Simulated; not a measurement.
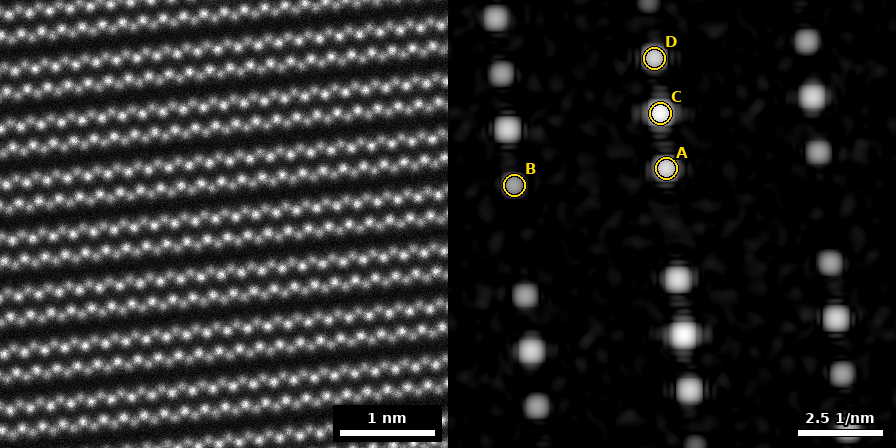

Integrated-DPC-like image of a crystal. Simulated as the projected potential of neutral atoms (B = 0.3 Å²) blurred by a 0.65 Å probe, the thin-sample limit of integrated differential phase contrast. Shot noise was added.

The right panel is the modulus of the image's Fourier transform on a logarithmic scale.

Question: Which lattice spacings do the marked spots stand for, and what angle do A and B enclose?

Answer: A: 6.0 Å, B: 2.0 Å, C: 3.0 Å, D: 2.0 Å; A and B enclose about 70°.

The crystal is SrPb (Cmcm, No. 63) along [102]; the spots are (020), (-2 2 1), (040) and (060). Structure: the end point of a relaxation at fixed volume with DFT PBEsol, scalar-relativistic, plane waves, PAW.

Cost: the PBEsol fixed-volume relaxation behind this (4 atoms in its input) needed 17 s of wall time on 4 threads (processor not recorded). The program was a development build.
